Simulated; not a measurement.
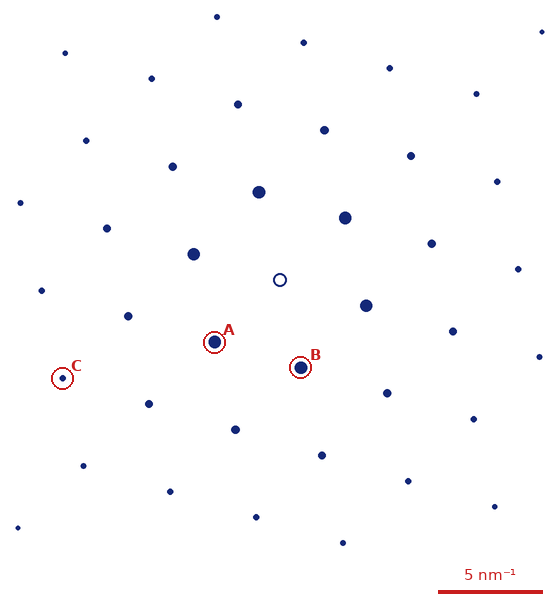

The pattern is a kinematic simulation for 80 kV electrons (no multiple scattering; isotropic B = 0.5 Å²). The zone axis points towards the electron source and the pattern is seen from the source side.

Al, space group Im-3m (No. 229), a = 3.25 Å. Structure: the input geometry of an electronic-structure calculation (not necessarily at equilibrium); the starting structure was generated, so it need not be a known form of this composition.

```
Al
1.0
     3.25236    0.00000    0.00000
     0.00000    3.25236    0.00000
     0.00000    0.00000    3.25236
Al
2
Direct
  0.00000 0.00000 0.00000
  0.50000 0.50000 0.50000
```

Spot A is indexed -1 0 1 and spot B 0 -1 1.

> What are the indices of the remaining marked spot?

C = 3A − B = -3 1 2 (d = 0.869 Å).

> Find the zone axis.

The cross product of A and B is parallel to [111]; every spot obeys hu + kv + lw = 0.

Run time: the calculation behind this took 1.2 s of wall time on 2 threads (processor not recorded). The program was a development build.
